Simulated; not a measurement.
**Single-point calculation, with input and output: EuPd2As2 (part 1 of 2)**

- system: EuPd2As2 (I4/mmm, 10 atoms in the cell)
- method: DFT PBE, scalar-relativistic, plane waves, PAW, spin-polarised

Figures and captions count atoms from 1; the log counts them from 0 in places.

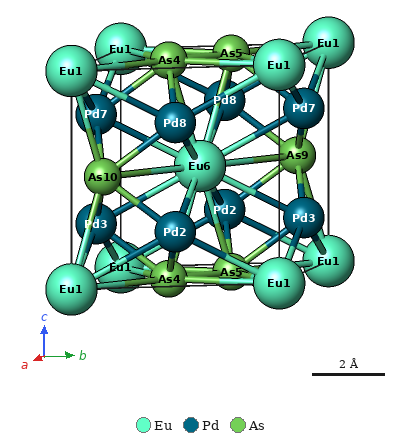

Figure 1. The input geometry (ball-and-stick view of the cell of the calculation, seen slightly off an axis; atoms are numbered from 1 in the order of the input).

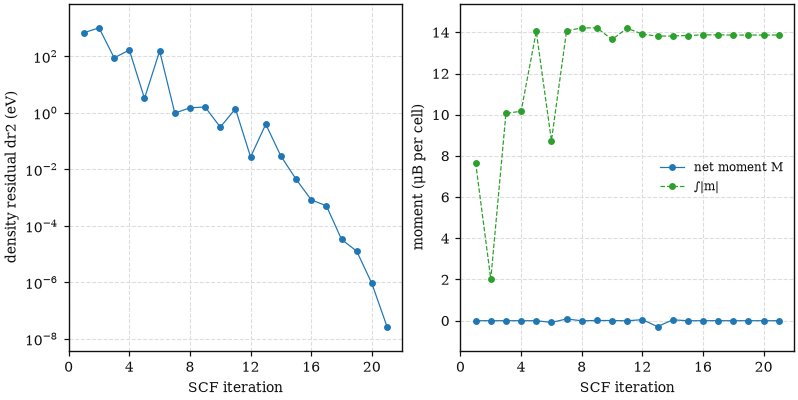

Figure 2. Convergence of the self-consistent field: density residual dr2 and magnetic moment against the SCF iteration. The residual falls unevenly and jumps up by a factor of two or more 3 times on the way down. The net moment starts and ends at 0.0 μB per cell.

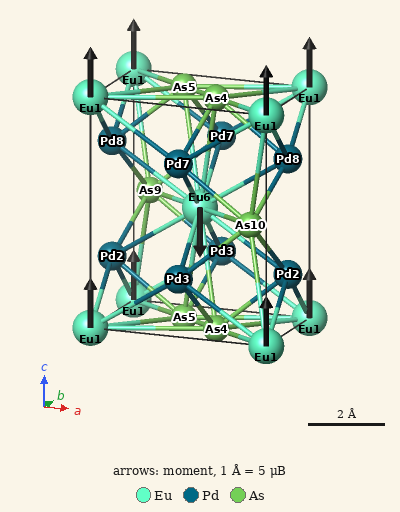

Figure 3. Magnetic moments of the sites as black arrows (ball-and-stick view of the cell of the calculation, seen slightly off an axis; atoms are numbered from 1 in the order of the input); small moments hardly show. The run is collinear, so the axis drawn is arbitrary. Site moments: Eu1 (6.73 μB); Eu6 (−6.73 μB). They are counted near the atoms and needn't add up to the moment of the cell.

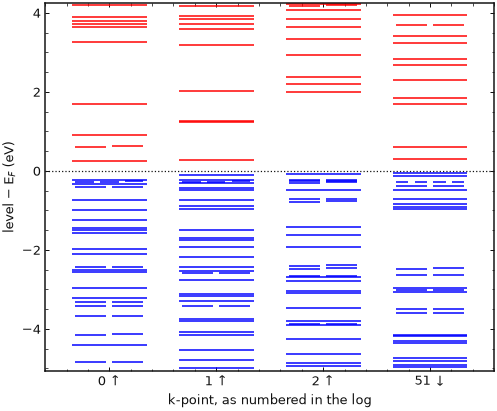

Figure 4. Kohn–Sham levels near the Fermi level (dotted) at the few k-points that the log prints; levels within 0.02 eV of each other stand side by side. The system is metallic on the full mesh.

The input and output of the run follow.

Input:
```yaml
crystal:
  lattice:
    - [-2.1768305306, 2.1768305306, -5.200141982]
    - [-2.1768305306, 2.1768305306, 5.200141982]
    - [4.3536610613, 4.3536610613, 0.0]
  atoms:
    - { symbol: Eu, position: [0.0, 0.0, 0.0], spin: 7.0 }
    - { symbol: Pd, position: [0.0, 0.5, 0.25] }
    - { symbol: Pd, position: [-0.5, 0.0, 0.25] }
    - { symbol: As, position: [-0.3785363495, 0.3785363495, 0.0] }
    - { symbol: As, position: [-0.6214636505, 0.6214636505, 0.0] }
    - { symbol: Eu, position: [0.5, 0.5, 0.5], spin: -7.0 }
    - { symbol: Pd, position: [0.5, 1.0, 0.75] }
    - { symbol: Pd, position: [0.0, 0.5, 0.75] }
    - { symbol: As, position: [0.1214636505, 0.8785363495, 0.5] }
    - { symbol: As, position: [-0.1214636505, 1.1214636505, 0.5] }
basis:
  ecutwfc: 420
  ecutrho_ratio: 4
kpoints:
  mp_grid: { grid: [6, 6, 6] }
hamiltonian:
  xc: pbe
scf:
  occupations: { method: gaussian, width: 0.05 }
  lower_state_search: "off"
output:
  forces: true
  stress: true
  eigenvalues: true
  populations: true
magnetization:
  spin_polarized: true
```

Launched with:
```bash
dft run input.yaml --threads 4 --pin off --max-ram 10240MiB --backend cpu --events-out ev --progress --plain --runs-dir out
```

What the program printed:
```
Eu: projections on atomic orbitals take those of the free atom [Kr 4d10] 4f7 5s2 5p6 5d0 6s2, of charge +0.00 (hamiltonian.pseudopotentials.projection_atoms); the dataset's partial waves leave at most 1.0e-3 of an orbital's norm unspanned inside its sphere
Engine: dft, aarch64-unknown-linux-gnu
Pseudopotentials: kind: paw
Pseudopotential: Eu, paw, valence charge 17, recommended cutoff 420 eV (normal), Eu.paw
Pseudopotential: Pd, paw, valence charge 18, recommended cutoff 420 eV (normal), Pd.paw
Pseudopotential: As, paw, valence charge 15, recommended cutoff 420 eV (normal), As.paw
Functional definition: PBE
  parameter kappa = 0.804
  parameter beta = 0.06672455060314922
  exchange = pbe_x(kappa = kappa, mu = beta*pi^2/3)
  correlation = pbe_c(beta = beta)
Crystal: 10 atoms, lattice volume = 197.131 Å³
Basis set: ecut = 420 eV, 3867 PW (Γ), exchange–correlation on 90×90×90 points (8 copies of the dense FFT grid, shifted against one another)
Bands: 108, of which v1, the nominal top of the filled ones, is band 83 counted from 1 (82 counted from 0)
Symmetry: 8 space group operations
Space group: Cmmm (ITA 65), of the structure as read, at distance tolerance 5.8e-5 Å
Magnetic group: BNS 65.490 (UNI 588), of the structure as read, at distance tolerance 5.8e-5 Å
k-points: 52 of 216
Non-local potential: Eu, projectors of the file, l = 0: 3, l = 1: 2, l = 2: 2, l = 3: 3
Non-local potential: Pd, projectors of the file, l = 0: 2, l = 1: 2, l = 2: 2, l = 3: 1
Non-local potential: As, projectors of the file, l = 0: 2, l = 1: 2, l = 2: 3, l = 3: 1
PAW form: soft (Blöchl's): semilocal exchange-correlation on the pseudo side does not see the compensation charge
PAW one-centre angular grid: Eu, 590 points (default); XC on 64 Gauss nodes
PAW one-centre angular grid: Pd, 590 points (default); XC on 64 Gauss nodes
PAW one-centre angular grid: As, 590 points (default); XC on 64 Gauss nodes
Initial density: superposition of atomic densities (chi_scale 0.1, normalization cell)
Starting moments: Σ|m| = 14 μB on 2 of 10 sites
Starting magnetic order: antiferromagnet; a translation exchanges its spin sublattices: spin-degenerate at every k-point
Initial wavefunctions: pseudopotential atomic-orbital guess
Functional: x = pbe(κ = 0.804, μ = 0.2195149727645171), c = pbe(β = 0.06672455060314922)
the translation (0.5, 0.5, 0.5) carries every atom to within crystal.symmetry.tolerance of an atom of its element with the starting moment reversed, but both spin channels are solved: the dense FFT box has an odd point count along it
```

The PBE single point behind this (10 atoms in its input) took 83 s on 4 threads of Arm Neoverse V1, with a peak memory of 1.8 GiB. The host was shared with other jobs. The program was a development build.
